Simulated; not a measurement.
System: AlP, space group F-43m (No. 216) (cell built by us, not taken from a database).

Input file:
```
crystal:
  lattice:
    - [0.0, 2.7285, 2.7285]
    - [2.7285, 0.0, 2.7285]
    - [2.7285, 2.7285, 0.0]
  atoms:
    - { symbol: Al, position: [0.0, 0.0, 0.0] }
    - { symbol: P, position: [0.25, 0.25, 0.25] }
basis:
  ecutwfc: 500
kpoints:
  mp_grid: { grid: [8, 8, 8] }
hamiltonian:
  xc: r2scan
  dispersion: d3bj
scf:
  occupations: { method: fixed }
output:
  forces: true
  stress: true
  eigenvalues: true
  polarization: {}
elastic:
  mode: relaxed_ion
  stencil: two_point
```

Command:
```bash
dft run input.yaml --threads 1 --pin off --max-ram 2560MiB --backend cpu --events-out ev --progress --plain --runs-dir out
```

Computed with an electronic-structure code: proper piezoelectric stress tensor of an insulator from Berry phases at small strains, Voigt columns xx yy zz yz xz xy, Cartesian axes of the cell vectors; plane waves with PAW datasets, Γ-centred k mesh. Level: r2SCAN with D3(BJ), no spin polarisation.

wave cutoff 500 eV; k mesh 8×8×8; occupations fixed; pressure 0 GPa; ions relaxed; strain amplitude 0.002.

What does the calculation give for the piezoelectric tensor e in Voigt notation?

The largest components, equal in size at 0.030 C/m², are e14, e25 and e36. Three components exceed 1 % of the largest: e14 = 0.030, e25 = 0.030, e36 = 0.030 C/m².

|  | xx | yy | zz | yz | xz | xy |
| --- | --- | --- | --- | --- | --- | --- |
| x | 0.000 | 0.000 | 0.000 | 0.030 | 0.000 | 0.000 |
| y | 0.000 | 0.000 | 0.000 | 0.000 | 0.030 | 0.000 |
| z | 0.000 | 0.000 | 0.000 | 0.000 | 0.000 | 0.030 |

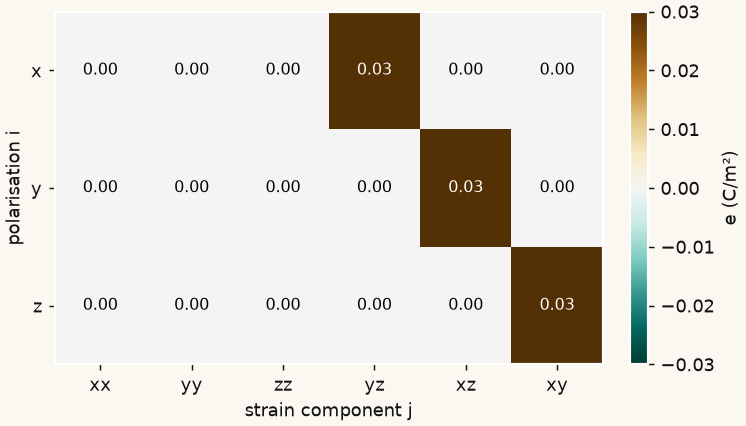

Caveats: dispersion damping borrowed.

Run time: the r2SCAN+D3(BJ) elastic-constant run behind this (2 atoms in its input) took 2.4 min (wall time) on one thread of Arm Neoverse N1, with a peak memory of 0.56 GiB. The host was shared, so the time is rough. The program was a development build.
